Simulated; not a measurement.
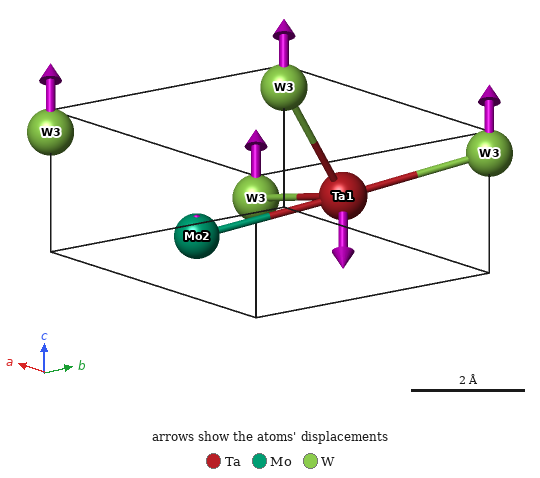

The lowest optical mode of a crystal of TaMoW (a generated structure), space group P3m1 (No. 156), at the zone centre. The purple arrows give the relative displacements of the atoms. A ball-and-stick model of the cell of the calculation, seen from a free direction.

The calculation used DFT PBE, scalar-relativistic, plane waves, PAW. Set-up: plane-wave cutoff 420 eV; k-point mesh 12 × 12 × 16; occupations fermi dirac; smearing width 0.15 eV; no spin polarisation.

The frequencies depend somewhat on the k-mesh and the smearing.

**Is this crystal at a minimum with respect to the drawn distortion?**

Yes: this softest mode has a real frequency, and so have all others here. That speaks for this wave vector alone: the rest of the zone wasn't checked in this run. This is the A₁ mode at 143 cm⁻¹, the lowest optical level, infrared- and Raman-active by symmetry. The Ta sublattice moves against the W and Mo sublattices, along c; the kinetic energy is shared as Ta 53 %, W 47 %. The crystal is a metal, so free carriers screen the infrared response.

Time and hardware: the PBE phonon run behind this took 19 min of wall time on one thread of AMD EPYC 7R43 (Zen 3), with a peak memory of 1.9 GiB. The command was `dft run input.yaml --threads 1 --pin off --max-ram 2560MiB --backend cpu --events-out ev --progress --plain --runs-dir out`. The host was shared, and the program was a development build.
